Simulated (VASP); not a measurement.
# CaF2: single-point calculation

- system: CaF2 (Fm-3m, 3 atoms in the cell)
- method: DFT, plane waves, PAW, settings varied from a r2SCAN run (VASP 6.6.1)

The structure was built on a prototype by a generator. The geometry comes from this level: r2SCAN (a point of a series of strains).

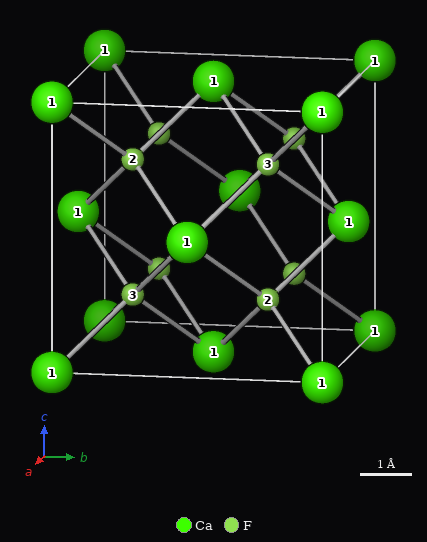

Fig. 1: The structure as given in the input (ball-and-stick view of the cell 4 times as large as that of the calculation, set on its symmetry axes, seen slightly off an axis; atoms are numbered from 1 in the order of the input). Near neighbours in the crystal (not all of them lie inside the picture): Ca has 8 F at 2.38 Å; F has 4 Ca at 2.38 Å.

**Results in brief**

| quantity | value |
| --- | --- |
| outcome | converged |
| space group (tolerance 0.01 Å) | Fm-3m (225) |
| electrons treated | 24 |
| free energy | −25.9455 eV |
| Fermi energy | −1.526 eV |
| band gap | 7.84 eV |
| pressure | −2.00 GPa |
| largest force (length of the vector) | under 0.001 eV/Å |
| hardware | 1 CPU thread, shared host |
| wall time | 2.1 min |
| peak memory | 0.18 GiB |

**Notes**

Settings chosen away from the usual ones: AMIX = 0.05.

**INCAR**
```
ENCUT = 520.000000
SIGMA = 0.010000
EDIFF = 1.00e-07
ALGO = Normal
METAGGA = R2SCAN
PREC = Accurate
IBRION = -1
ISIF = 2
ISMEAR = 0
NBANDS = 19
NELM = 120
NSW = 0
LASPH = .TRUE.
LCHARG = .FALSE.
LWAVE = .FALSE.
LREAL = .FALSE.
AMIX = 0.05
```

**KPOINTS**
```
KPOINTS created by Atomic Simulation Environment
0
Gamma
8 8 8
0 0 0
```

**POSCAR**
```
Ca F
 1.0000000000000000
     0.0000000000000000    2.7467889036000002    2.7467889036000002
     2.7467889036000002    0.0000000000000000    2.7467889036000002
     2.7467889036000002    2.7467889036000002    0.0000000000000000
 Ca  F
   1   2
Cartesian
  0.0000000000000000  0.0000000000000000  0.0000000000000000
  1.3733944517999999  1.3733944517999999  1.3733944517999999
  4.1201833554000000  4.1201833554000000  4.1201833554000000
```

Command:
```bash
mpirun -np 1 vasp_std
```

**OSZICAR**
```
N       E                     dE             d eps       ncg     rms          rms(c)
DAV:   1     0.203129897064E+03    0.20313E+03   -0.13835E+04  1102   0.131E+03
DAV:   2    -0.224433435845E+02   -0.22557E+03   -0.21956E+03  1331   0.353E+02
DAV:   3    -0.333848982672E+02   -0.10942E+02   -0.10882E+02  1285   0.824E+01
DAV:   4    -0.337534251112E+02   -0.36853E+00   -0.36737E+00  1736   0.122E+01
DAV:   5    -0.337559515087E+02   -0.25264E-02   -0.25263E-02  1250   0.109E+00    0.704E+00
DAV:   6    -0.269609745891E+02    0.67950E+01   -0.12725E+00  1342   0.107E+01    0.755E+00
DAV:   7    -0.286613007003E+02   -0.17003E+01   -0.17022E+00  1282   0.950E+00    0.114E+01
DAV:   8    -0.262238783074E+02    0.24374E+01   -0.21828E+01  1180   0.324E+01    0.501E+00
DAV:   9    -0.260452677018E+02    0.17861E+00   -0.49959E-01  1194   0.675E+00    0.370E+00
DAV:  10    -0.259764891383E+02    0.68779E-01   -0.12931E+00  1138   0.954E+00    0.123E+00
DAV:  11    -0.259475772626E+02    0.28912E-01   -0.25158E-01  1189   0.394E+00    0.371E-01
DAV:  12    -0.259476624743E+02   -0.85212E-04   -0.44976E-03  1221   0.722E-01    0.412E-01
DAV:  13    -0.259519477768E+02   -0.42853E-02   -0.47218E-03  1267   0.592E-01    0.622E-01
DAV:  14    -0.259454909024E+02    0.64569E-02   -0.23060E-02  1129   0.107E+00    0.109E-01
DAV:  15    -0.259455207991E+02   -0.29897E-04   -0.42169E-04  1176   0.205E-01    0.966E-02
DAV:  16    -0.259455141602E+02    0.66389E-05   -0.73041E-05  1309   0.780E-02    0.598E-02
DAV:  17    -0.259454984112E+02    0.15749E-04   -0.17880E-04  1633   0.133E-01    0.308E-03
DAV:  18    -0.259454984446E+02   -0.33396E-07   -0.79410E-06  1353   0.238E-02    0.303E-03
DAV:  19    -0.259454981656E+02    0.27896E-06   -0.44155E-07  1454   0.585E-03    0.232E-03
DAV:  20    -0.259454982133E+02   -0.47623E-07   -0.22947E-07  1207   0.571E-03
   1 F= -.25945498E+02 E0= -.25945498E+02  d E =-.112569E-50
```

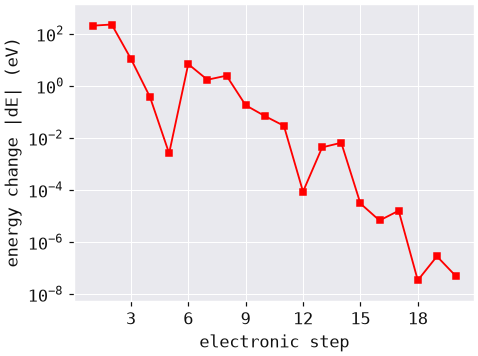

Fig. 2: Convergence of the self-consistent field: energy change |dE| against the electronic step. It takes 20 electronic steps. The density is held fixed in the first few steps, and dE rises again when its update begins.

**Parts of OUTCAR**
```
k-points           NKPTS =     29   k-points in BZ     NKDIM =     29   number of bands    NBANDS=     19

   NELECT =      24.0000    total number of electrons

   dimension x,y,z NGX =    30 NGY =   30 NGZ =   30
   dimension x,y,z NGXF=    60 NGYF=   60 NGZF=   60

  energy-cutoff  :      520.00
  volume of cell :       41.45
      direct lattice vectors                 reciprocal lattice vectors
     0.000000000  2.746788904  2.746788904    -0.182030734  0.182030734  0.182030734
     2.746788904  0.000000000  2.746788904     0.182030734 -0.182030734  0.182030734
     2.746788904  2.746788904  0.000000000     0.182030734  0.182030734 -0.182030734

 k-points in reciprocal lattice and weights: KPOINTS created by Atomic Simulation Env
   0.00000000  0.00000000  0.00000000       0.002
   0.12500000  0.00000000  0.00000000       0.016
   0.25000000  0.00000000  0.00000000       0.016
   0.37500000  0.00000000  0.00000000       0.016
   0.50000000  0.00000000  0.00000000       0.008
   0.12500000  0.12500000  0.00000000       0.012
   0.25000000  0.12500000  0.00000000       0.047
   0.37500000  0.12500000  0.00000000       0.047
   0.50000000  0.12500000  0.00000000       0.047
  -0.37500000  0.12500000  0.00000000       0.047
  -0.25000000  0.12500000  0.00000000       0.047
  -0.12500000  0.12500000  0.00000000       0.023
   0.25000000  0.25000000  0.00000000       0.012
   0.37500000  0.25000000  0.00000000       0.047
   0.50000000  0.25000000  0.00000000       0.047
  -0.37500000  0.25000000  0.00000000       0.047
  -0.25000000  0.25000000  0.00000000       0.023
   0.37500000  0.37500000  0.00000000       0.012
   0.50000000  0.37500000  0.00000000       0.047
  -0.37500000  0.37500000  0.00000000       0.023
   0.50000000  0.50000000  0.00000000       0.006
   0.37500000  0.25000000  0.12500000       0.047
   0.50000000  0.25000000  0.12500000       0.094
  -0.37500000  0.25000000  0.12500000       0.047
   0.50000000  0.37500000  0.12500000       0.047
  -0.37500000  0.37500000  0.12500000       0.094
  -0.25000000  0.37500000  0.12500000       0.047
  -0.37500000  0.50000000  0.12500000       0.023
  -0.25000000  0.50000000  0.25000000       0.012

 E-fermi :  -1.5260

 k-point     1 :       0.0000    0.0000    0.0000
  band No.  band energies     occupation
      1     -38.9673      2.00000
      2     -22.6529      2.00000
      3     -21.9278      2.00000
      4     -19.0299      2.00000
      5     -19.0299      2.00000
      6     -19.0298      2.00000
      7      -3.6741      2.00000
      8      -3.6741      2.00000
      9      -3.6741      2.00000
     10      -1.8846      2.00000
     11      -1.8846      2.00000
     12      -1.8846      2.00000
     13       6.2137      0.00000
     14       8.3034      0.00000
     15       8.3034      0.00000
     16      10.3878      0.00000
     17      10.3878      0.00000
     18      10.3878      0.00000
     19      16.0462      0.00000

 k-point     2 :       0.1250    0.0000    0.0000
  band No.  band energies     occupation
      1     -38.9628      2.00000
      2     -22.6782      2.00000
      3     -21.9641      2.00000
      4     -19.0355      2.00000
      5     -19.0355      2.00000
      6     -18.9771      2.00000
      7      -3.6063      2.00000
      8      -3.6063      2.00000
      9      -3.5536      2.00000
     10      -2.0552      2.00000
     11      -1.9530      2.00000
     12      -1.9530      2.00000
     13       6.6056      0.00000
     14       8.3300      0.00000
     15       8.3300      0.00000
     16      10.2399      0.00000
     17      10.3489      0.00000
     18      10.3490      0.00000
     19      15.3085      0.00000

 k-point     3 :       0.2500    0.0000    0.0000
  band No.  band energies     occupation
      1     -38.9520      2.00000
      2     -22.7174      2.00000
      3     -22.0778      2.00000
      4     -19.0492      2.00000
      5     -19.0491      2.00000
      6     -18.8427      2.00000
      7      -3.4273      2.00000
      8      -3.4273      2.00000
      9      -3.2684      2.00000
     10      -2.4171      2.00000
     11      -2.1290      2.00000
     12      -2.1290      2.00000
     13       7.5030      0.00000
     14       8.3949      0.00000
     15       8.3949      0.00000
     16       9.9924      0.00000
     17      10.2556      0.00000
     18      10.2556      0.00000
     19      14.0336      0.00000

 k-point     4 :       0.3750    0.0000    0.0000
  band No.  band energies     occupation
      1     -38.9412      2.00000
      2     -22.7149      2.00000
      3     -22.2368      2.00000
      4     -19.0628      2.00000
      5     -19.0627      2.00000
      6     -18.7008      2.00000
      7      -3.2079      2.00000
      8      -3.2079      2.00000
      9      -2.9936      2.00000
     10      -2.7256      2.00000
     11      -2.3391      2.00000
     12      -2.3391      2.00000
     13       8.3826      0.00000
     14       8.4598      0.00000
     15       8.4598      0.00000
     16       9.8070      0.00000
     17      10.1624      0.00000
     18      10.1625      0.00000
     19      13.1546      0.00000

 k-point     5 :       0.5000    0.0000    0.0000
  band No.  band energies     occupation
      1     -38.9367      2.00000
      2     -22.6921      2.00000
      3     -22.3246      2.00000
      4     -19.0684      2.00000
      5     -19.0683      2.00000
      6     -18.6404      2.00000
      7      -3.0881      2.00000
      8      -3.0881      2.00000
      9      -2.8762      2.00000
     10      -2.8488      2.00000
     11      -2.4533      2.00000
     12      -2.4533      2.00000
     13       8.4865      0.00000
     14       8.4865      0.00000
     15       8.9167      0.00000
     16       9.5038      0.00000
     17      10.1240      0.00000
     18      10.1241      0.00000
     19      12.9661      0.00000

 [... the levels of 23 k-points are left out ...]

 k-point    29 :      -0.2500    0.5000    0.2500
  band No.  band energies     occupation
      1     -38.9266      2.00000
      2     -22.5798      2.00000
      3     -22.5798      2.00000
      4     -19.1278      2.00000
      5     -18.7698      2.00000
      6     -18.7697      2.00000
      7      -3.8267      2.00000
      8      -3.7184      2.00000
      9      -2.6504      2.00000
     10      -2.6504      2.00000
     11      -1.8892      2.00000
     12      -1.7205      2.00000
     13       7.3968      0.00000
     14       8.8545      0.00000
     15       9.1106      0.00000
     16       9.1107      0.00000
     17      10.0616      0.00000
     18      13.2728      0.00000
     19      14.9551      0.00000

  Total       -0.5184479     -0.5184479     -0.5184479      0.0000000     -0.0000000      0.0000000
  in kB      -20.0405599    -20.0405599    -20.0405599      0.0000000     -0.0000000      0.0000000
  external PRESSURE =     -20.0405599 kB  Pullay stress =       0.0000000 kB

 POSITION                                       TOTAL-FORCE (eV/Angst)
 -----------------------------------------------------------------------------------
      0.00000      0.00000      0.00000        -0.000000      0.000000     -0.000000
      1.37339      1.37339      1.37339         0.000000      0.000000      0.000000
      4.12018      4.12018      4.12018        -0.000000     -0.000000     -0.000000
 -----------------------------------------------------------------------------------
    total drift:                                0.000000     -0.000000      0.000000

  FREE ENERGIE OF THE ION-ELECTRON SYSTEM (eV)
  ---------------------------------------------------
  free  energy   TOTEN  =       -25.9454982133 eV

  energy  without entropy=      -25.9454982133  energy(sigma->0) =      -25.94549821
```

Hardware: one MPI rank of Intel Xeon Platinum 8488C. The machine was shared with other jobs.
